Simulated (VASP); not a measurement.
# Energy of ZnS along a strain of the cell

System: ZnS (F-43m, 2 atoms in the cell).
Method: DFT, r2SCAN, plane waves, PAW (VASP 6.6.1).

The 8 runs differ only in the geometry, by a strain of the cell at fixed fractional positions. Against run 5, the strain is εzz = η. The structure was built on a prototype by a generator. The geometry comes from this level: r2SCAN (a point of a series of strains).

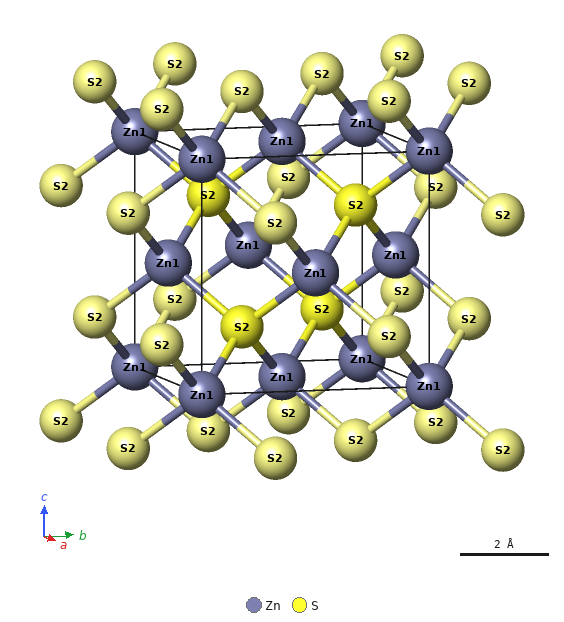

Figure 1. The structure of run 5 (ball-and-stick view of the cell 4 times as large as that of the calculation, set on its symmetry axes, seen slightly off an axis; neighbours outside the cell are drawn fainter; atoms are numbered from 1 in the order of the input).

### INCAR of run 5
```
ENCUT = 520.000000
SIGMA = 0.010000
EDIFF = 1.00e-07
ALGO = Normal
METAGGA = R2SCAN
PREC = Accurate
IBRION = -1
ISIF = 2
ISMEAR = 0
NBANDS = 16
NELM = 120
NSW = 0
LASPH = .TRUE.
LCHARG = .FALSE.
LWAVE = .FALSE.
LREAL = .FALSE.
```

### KPOINTS of run 5
```
KPOINTS created by Atomic Simulation Environment
0
Gamma
8 8 8
0 0 0
```

### KPOINTS_OPT of run 5
```
special points
6
Reciprocal
0.0000000000 0.0000000000 0.0000000000 1
-0.5000000000 -0.5000000000 0.0000000000 1
-0.3750000000 -0.3750000000 0.2500000000 1
-0.3750000000 0.0000000000 0.3750000000 1
0.0000000000 0.0000000000 0.5000000000 1
-0.5000000000 -0.2500000000 0.2500000000 1
```

### POSCAR of run 5
```
Zn S
 1.0000000000000000
     0.0000000000000000    2.6940858315445904    2.6940858315445904
     2.6940858315445904    0.0000000000000000    2.6940858315445904
     2.6940858315445904    2.6940858315445904    0.0000000000000000
 Zn  S
   1   1
Cartesian
  0.0000000000000000  0.0000000000000000  0.0000000000000000
  1.3470429157722950  1.3470429157722950  1.3470429157722950
```

Command:
```bash
mpirun -np 1 vasp_std
```

Run 4 differs from it as follows:
```diff
-     0.0000000000000000    2.6940858315445904    2.6940858315445904
-     2.6940858315445904    0.0000000000000000    2.6940858315445904
-     2.6940858315445904    2.6940858315445904    0.0000000000000000
+     0.0000000000000000    2.6940858314999998    2.6671449732000001
+     2.6940858314999998    0.0000000000000000    2.6671449732000001
+     2.6940858314999998    2.6940858314999998    0.0000000000000000
-  1.3470429157722950  1.3470429157722950  1.3470429157722950
+  1.3470429157499999  1.3470429157499999  1.3335724865999998
```

### Results, with one run withheld

```csv
run,strain parameter η (%),"free energy per atom, from the lowest run given (meV)",pressure (GPa)
1,−4.0000,11.04,3.56
2,−3.0000,6.15,2.62
3,−2.0000,2.70,1.72
4,−1.0000,?,?
5,0.0000,0.00,0.07
6,2.0000,2.31,−1.39
7,3.0000,5.42,−2.09
8,4.0000,9.76,−2.77
```

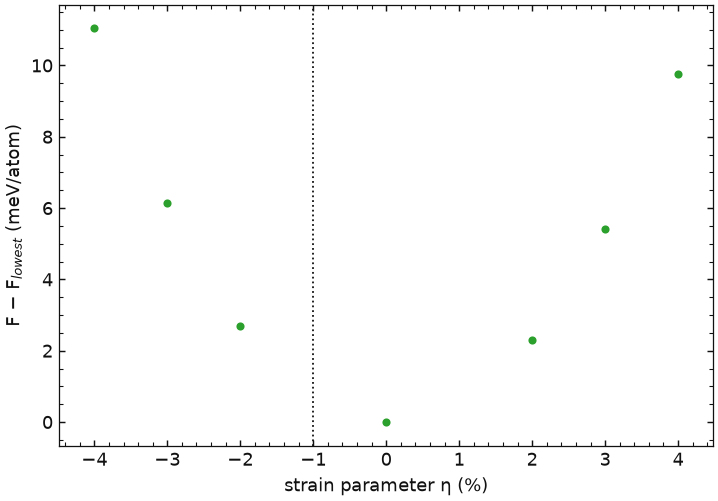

Figure 2. Free energy per atom of the runs given; the dotted line marks run 4.

Estimate the energy of run 4 from the others.

A cubic polynomial in the coordinate, fitted to the 7 runs given, misses them by at most 0.07 meV per atom. With x = η − 0.0000, it reads F = −0.072231 − 0.074984 x + 0.6532 x² − 0.0052987 x³ (meV per atom). At run 4 it gives 0.66 meV per atom, and the run itself gives 0.68. The fit has its minimum at η = 0.0574 %.

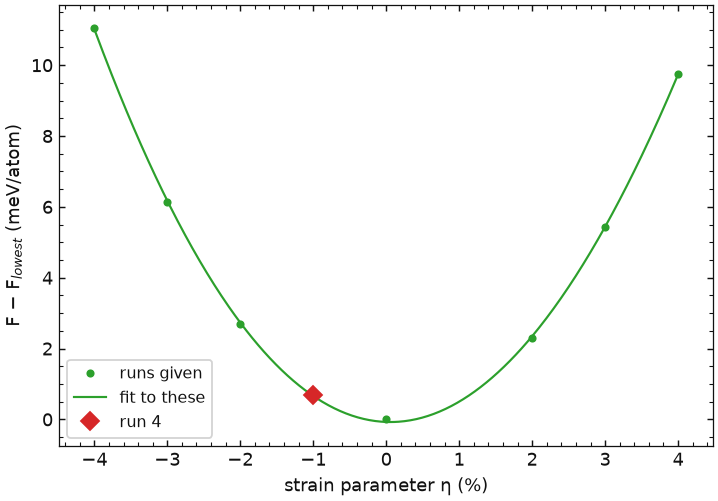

Figure 3. The fit and the withheld run.

### OSZICAR and lines of OUTCAR (run 4)
```
N       E                     dE             d eps       ncg     rms          rms(c)
DAV:   1     0.757622031787E+02    0.75762E+02   -0.92013E+03  1896   0.140E+03
DAV:   2    -0.160830528793E+02   -0.91845E+02   -0.86463E+02  2176   0.266E+02
DAV:   3    -0.218749526078E+02   -0.57919E+01   -0.57665E+01  2336   0.657E+01
DAV:   4    -0.219314947861E+02   -0.56542E-01   -0.56531E-01  2336   0.669E+00
DAV:   5    -0.219320940984E+02   -0.59931E-03   -0.59930E-03  2400   0.655E-01    0.736E+00
DAV:   6    -0.188791746827E+02    0.30529E+01   -0.14603E+00  1968   0.376E+01    0.653E+00
DAV:   7    -0.188481079697E+02    0.31067E-01   -0.42917E-01  2392   0.106E+01    0.378E+00
[...]
   1 F= -.18864867E+02 E0= -.18864867E+02  d E =-.620440E-85
       N       E                     dE             ncg
DAV:   1     0.141839990403E+04   -0.33606E+04      192
DAV:   2     0.842177276763E+03   -0.57622E+03      224
DAV:   3     0.808596159637E+03   -0.33581E+02      272
DAV:   4     0.808301010621E+03   -0.29515E+00      224
DAV:   5     0.808297888906E+03   -0.31217E-02      264
DAV:   6     0.808297834001E+03   -0.54906E-04      216
DAV:   7     0.808297832819E+03   -0.11816E-05      264
DAV:   8     0.808297832794E+03   -0.25381E-07      168
[... from OUTCAR:]
   NELECT =      18.0000    total number of electrons
 E-fermi :   2.1699
  free  energy   TOTEN  =       -18.8648669509 eV
  energy  without entropy=      -18.8648669509  energy(sigma->0) =      -18.86486695
```

Cost: 8 timed runs behind this (r2SCAN single point; inputs of 2 atoms) took 78 s to 2.6 min of wall time each (median 1.9 min), on one MPI rank of Intel Xeon Platinum 8488C. The hosts were shared with other jobs.
